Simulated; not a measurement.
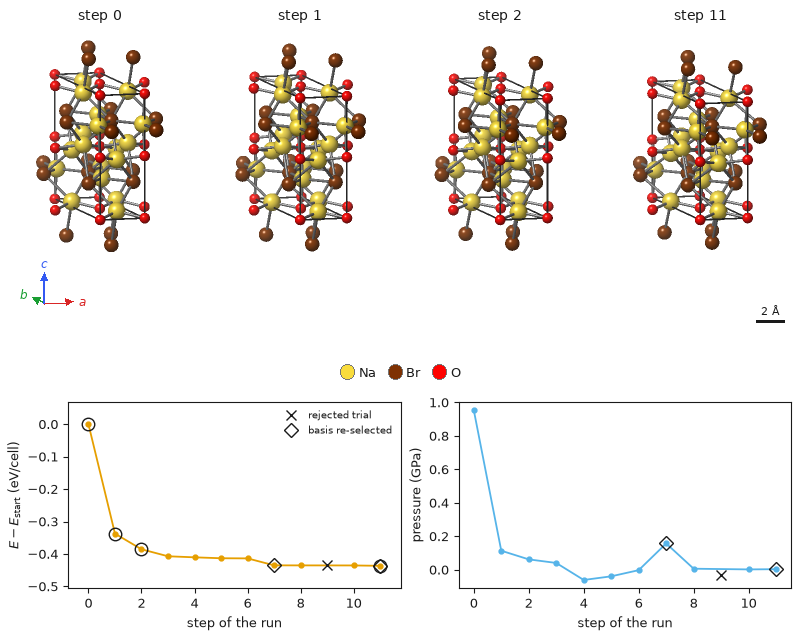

Frames of a relaxation of solid Na3BrO (built on the Ti3ZnN-63 type type), marked on the history of the run. The picture is a ball-and-stick view of the conventional cell (2 times the calculation's cell), seen slightly off an axis. Lengths and directions refer to the drawn axes.

Theory: DFT, PBEsol, plane waves, PAW.

The input:
```yaml
crystal:
  lattice:
    - [1.70575013, -5.91730075, 0.0]
    - [1.70575013, 5.91730075, 0.0]
    - [0.0, 0.0, 9.22901741]
  atoms:
    - { symbol: Na, position: [0.62564183, 0.37435817, 0.54234539] }
    - { symbol: Na, position: [0.37435817, 0.62564183, 0.04234539] }
    - { symbol: Na, position: [0.37435817, 0.62564183, 0.45765461] }
    - { symbol: Na, position: [0.62564183, 0.37435817, 0.95765461] }
    - { symbol: Na, position: [0.96092231, 0.03907769, 0.75] }
    - { symbol: Na, position: [0.03907769, 0.96092231, 0.25] }
    - { symbol: Br, position: [0.2543542, 0.7456458, 0.75] }
    - { symbol: Br, position: [0.7456458, 0.2543542, 0.25] }
    - { symbol: O, position: [0.0, 0.0, 0.5] }
    - { symbol: O, position: [0.0, 0.0, 0.0] }
kpoints:
  mp_grid: { grid: [6, 6, 2] }
hamiltonian:
  xc: pbesol
scf:
  occupations: { method: fermi_dirac, width: 0.03 }
relax:
  f_tol: 0.01
  cell: {}
  max_steps: 120
```

Launched with:
```bash
dft run input.yaml --threads 4 --pin off --max-ram 4608MiB --backend cpu --events-out ev --progress --plain --runs-dir out
```

Q: Describe the path.

A: The largest moves relative to the cell, 0.21 Å, are those of Na5 and Na6. Na6 goes along −b. Br and O stay in place. The drawn cell changes as follows: a 3.412 → 3.631 Å (+6.4 %), b 11.835 → 12.486 Å (+5.5 %), c 9.229 → 8.614 Å (−6.7 %); the volume changes by +4.8 %. Near-neighbour distances that change, for instance: Na5–Br7 3.473 → 3.871 Å, Na1–Na6 3.352 → 3.184 Å, Na1–Na3 3.075 → 2.912 Å, Na1–Br7 2.984 → 3.101 Å. Among the angles between lasting bonds that change: O9–Na6–O10 157.3° → 144.2°, Br7–Na1–Br8 109.3° → 99.7°, Na1–O9–Na3 84.1° → 77.5°. The space group stays Cmcm (No. 63). After 8 accepted moves (11 points after the start) the energy has fallen by 0.436 eV per cell of the calculation. Largest force component: 0.42 eV/Å at the start, 0.0012 eV/Å at the end. Pressure: 0.95 GPa at the start and 0.00 GPa at the end. The line search rejected the trial step at point 9 of the run, counted from 0. The SCF was repeated twice at an unchanged geometry on a basis and grid sized afresh for the cell, which shifted the energy by 21.5 meV per cell of the calculation at most. Cost: 110 s on 4 threads of Intel(R) Xeon(R) Processor @ 2.50GHz (Skylake/Cascade Lake), with other jobs on the host, peak memory 0.7 GiB. Energy changes below include the shifts from bases selected anew. From step 0 to 1: Na atoms move most (0.10 Å), volume +3.3 %, energy −0.337 eV per cell of the calculation. From step 1 to 2: Na atoms move most (0.04 Å), volume +0.6 %, energy −48.3 meV per cell of the calculation. From step 2 to 11: Na atoms move most (0.10 Å), volume +0.9 %, energy −50.9 meV per cell of the calculation.
